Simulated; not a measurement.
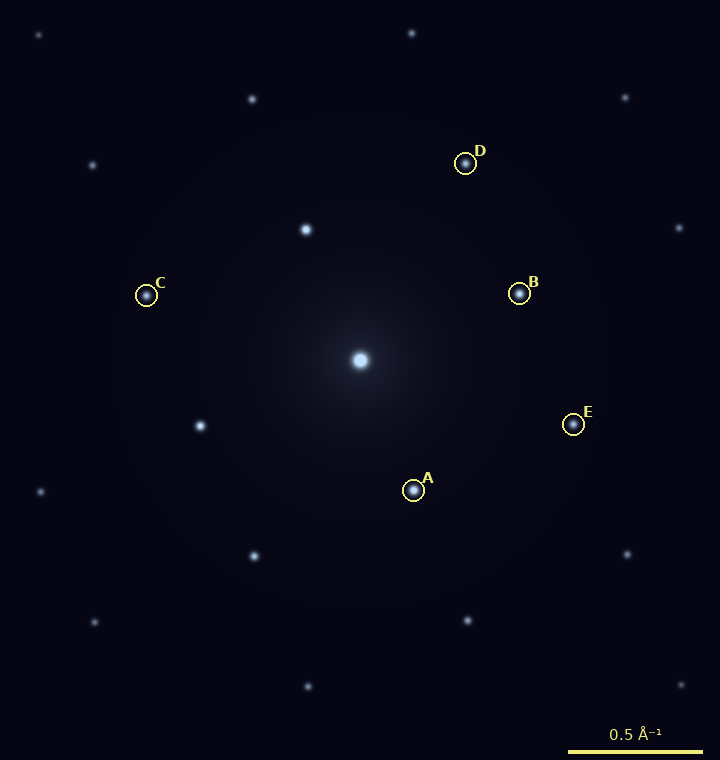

The pattern is a kinematic simulation for 200 kV electrons (no multiple scattering; isotropic B = 0.3 Å²). The zone axis points towards the electron source and the pattern is seen from the source side.

Crystal: Ti, space group Pm-3m (No. 221), a = 2.67 Å. Structure: the input geometry of an electronic-structure calculation (not necessarily at equilibrium); the starting structure was generated, so it need not be a known form of this composition.

Spot A is indexed 0 -1 1 and spot B 1 -1 -1.

**Give hkl for C, D, E.**

C = −A − B = -1 2 0 (d = 1.196 Å). D = −A + B = 1 0 -2 (d = 1.196 Å). E = A + B = 1 -2 0 (d = 1.196 Å).

**Find the zone axis.**

The cross product of A and B is parallel to [211]; every spot obeys hu + kv + lw = 0.

**What are the spacings of A and B and the angle between them?**

d(A) = 1.891 Å, d(B) = 1.544 Å, and the angle is 90.0°.

Run time: the run behind this took 1.3 s (wall time) on 2 threads of Arm Neoverse V1. The host was shared with other jobs. The program was a development build.
